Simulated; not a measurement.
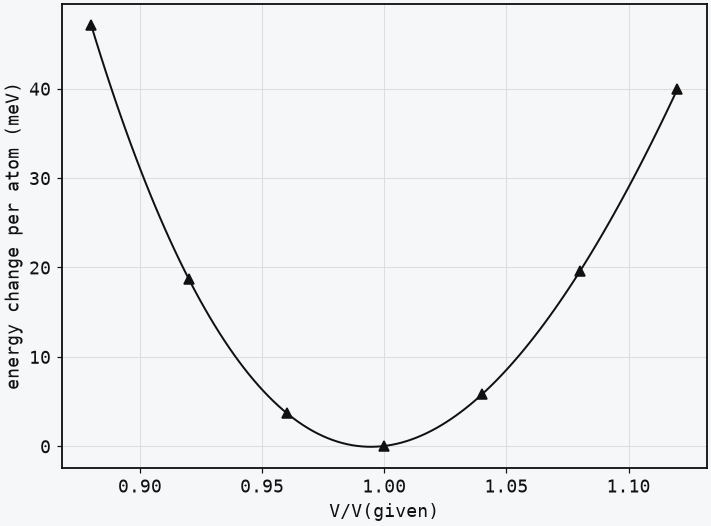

Plotted: energy change per atom against V/V(given).

Computed with an electronic-structure code: plane-wave DFT, scalar-relativistic PAW made under PBE with cores redone for the functional, no dispersion; the given relaxed cell is scaled uniformly, energy at zero smearing counts from the unscaled cell, pressure at the given Fermi-Dirac smearing is positive in compression. Level: revPBE, no spin polarisation.

### For which of these solids was it computed?
A. W, Fm-3m (No. 225), 16.6 Å³/atom
B. Lu, Pm-3m (No. 221), 34.4 Å³/atom
C. Hf, P6_3/mmc (No. 194), 23.1 Å³/atom

B, Lu: energy change per atom from 0.00 meV to 47.12 meV, V0 34.17 Å³/atom, B0 28 GPa. The others give: W, energy change per atom from 0 meV to 247 meV, V0 16.58 Å³/atom, B0 276 GPa; Hf, energy change per atom from 0 meV to 126 meV, V0 23.12 Å³/atom, B0 102 GPa.

Cost: 21 timed runs behind this (revPBE equation of state) took 0.54 to 10 s of wall time each (median 1.2 s), on 2 threads of Intel Xeon 6975P-C (Granite Rapids), where recorded. Some hosts were shared, so the times are rough. The program was a development build.
